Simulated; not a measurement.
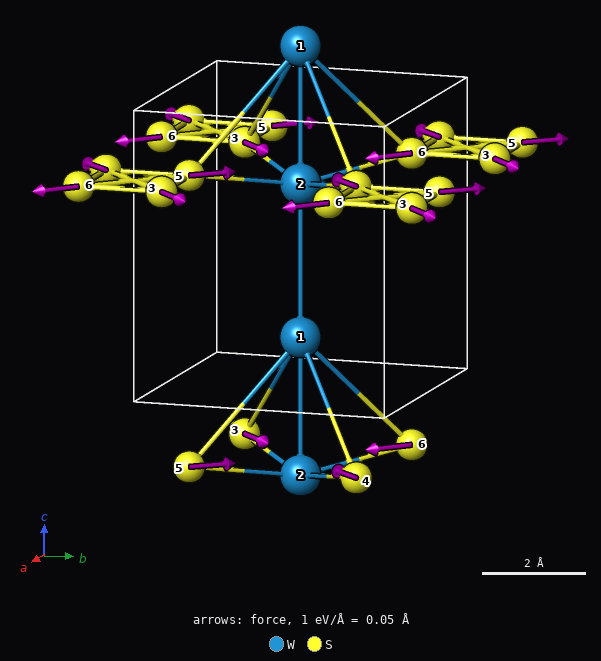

Starting geometry of solid WS₂ (a generated structure, set up in P4mm) (coarse preliminary run) with the computed forces as purple arrows. Style: ball-and-stick. Shown: the cell of the calculation, slightly off an axis.

The calculation used DFT PBE, scalar-relativistic, plane waves, PAW. Settings: plane-wave cutoff 420 eV; k-point mesh 4 × 4 × 4; occupations gaussian; smearing width 0.1 eV; collinear spin; cell and atoms relaxed; force threshold 0.04 eV/Å; at most 70 steps.

**What follows when this structure is relaxed?**

It isn't relaxed: the largest force vector, on S atoms, is 21.21 eV/Å. The final displacements follow the starting forces only in part (cosine between the two patterns 0.79). The energy falls by 2643 meV per atom in 12 accepted moves (13 points after the start). The largest force component goes from 15 to 0.011 eV/Å. Pressure: 27.79 GPa at the start and 0.06 GPa at the end. At 1 point the geometry stayed and the basis and grid were re-selected for the new cell (energy shift of 1.2 meV per atom at most each time). The largest moves relative to the cell, 0.75 Å, are those of S3, S4, S5 and S6. S3 goes along [2 2 1]. Largest moves by element: S 0.75 Å, W 0.69 Å. The drawn cell changes as follows: a = b 5.154 → 5.778 Å (+12.1 %), c 5.814 → 5.031 Å (−13.5 %); the volume changes by +8.7 %. Some distances before and after: S3–S4 2.423 → 4.106 Å, S3–S5 1.713 → 2.903 Å, W1–S3 3.393 → 2.419 Å, W1–W2 3.062 → 2.410 Å. Near contacts open: S3–S5 (1.71 → 2.90 Å), S3–S6 (1.71 → 2.90 Å), S4–S5 (1.71 → 2.90 Å), S4–S6 (1.71 → 2.90 Å). Bond angles that change, for instance: S3–W2–S4 161.9° → 114.4°, W1–W2–S3 99.0° → 122.8°, W1–W2–S3 81.0° → 57.2°. The space group (tolerance 0.01 Å) goes from P4mm (No. 99) to P4/mmm (No. 123). Cost: 6.1 min on 1 thread of Intel(R) Xeon(R) Platinum 8259CL CPU @ 2.50GHz (Skylake/Cascade Lake), with other jobs on the host, peak memory 0.56 GiB.
